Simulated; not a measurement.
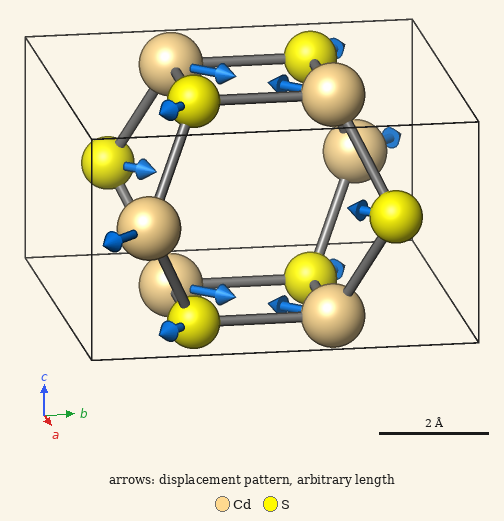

One vibrational mode of solid CdS (a generated structure) at the zone centre. The blue arrows are the displacements of the atoms (eigenvector over the root of the mass), of arbitrary overall length and sign. The picture is a ball-and-stick view of the cell of the calculation, seen from a free direction.

Method: DFT PBE, scalar-relativistic, plane waves, PAW.

The input:
```yaml
crystal:
  lattice:
    - [7.2124497672, 0.0, 0.0]
    - [0.0, 7.2124497672, 0.0]
    - [0.0, 0.0, 4.2077044161]
  atoms:
    - { symbol: Cd, position: [0.6786708492, 0.6786708492, 0.0] }
    - { symbol: Cd, position: [0.1786708492, 0.8213291508, 0.5] }
    - { symbol: Cd, position: [0.8213291508, 0.1786708492, 0.5] }
    - { symbol: Cd, position: [0.3213291508, 0.3213291508, 0.0] }
    - { symbol: S, position: [0.817719738, 0.817719738, 0.5] }
    - { symbol: S, position: [0.182280262, 0.182280262, 0.5] }
    - { symbol: S, position: [0.682280262, 0.317719738, 0.0] }
    - { symbol: S, position: [0.317719738, 0.682280262, 0.0] }
basis:
  ecutwfc: 420
kpoints:
  mp_grid: { grid: [4, 4, 6] }
hamiltonian:
  xc: pbe
scf:
  occupations: { method: fixed }
output:
  eigenvalues: true
phonons:
  method: dfpt
  dielectric: true
  rigid_motions: translations
  eigenvectors: true
  qmesh: [1, 1, 2]
  temperatures: { t_max: 1000, t_step: 100 }
  qpath:
    path:
      - [[0.0, 0.0, 0.0], [0.0, 0.5, 0.0], [0.5, 0.5, 0.0], [0.0, 0.0, 0.0], [0.0, 0.0, 0.5], [0.0, 0.5, 0.5], [0.5, 0.5, 0.5], [0.0, 0.0, 0.5]]
      - [[0.0, 0.5, 0.0], [0.0, 0.5, 0.5]]
      - [[0.5, 0.5, 0.0], [0.5, 0.5, 0.5]]
    npoints: 8
```

Launched with:
```bash
dft run input.yaml --threads 4 --pin off --max-ram 8192MiB --backend cpu --events-out ev --progress --plain --runs-dir out
```

Frequencies are those without the non-analytic (LO–TO) term.

What mode is this, and where does it lie in the spectrum?

Answer. This is the A₁g mode at 78 cm⁻¹, optical level 5 of 16, counted from below, Raman-active by symmetry. Atoms of one kind move against one another, with no net shift of any sublattice; it mainly bends the Cd–S bonds; the kinetic energy is shared as Cd 87 %, S 13 %.

Timing: the PBE phonon run behind this needed 5.7 min (wall time) on 4 threads of Arm Neoverse V2, with a peak memory of 2.9 GiB. The host was shared with other jobs. The program was a development build.
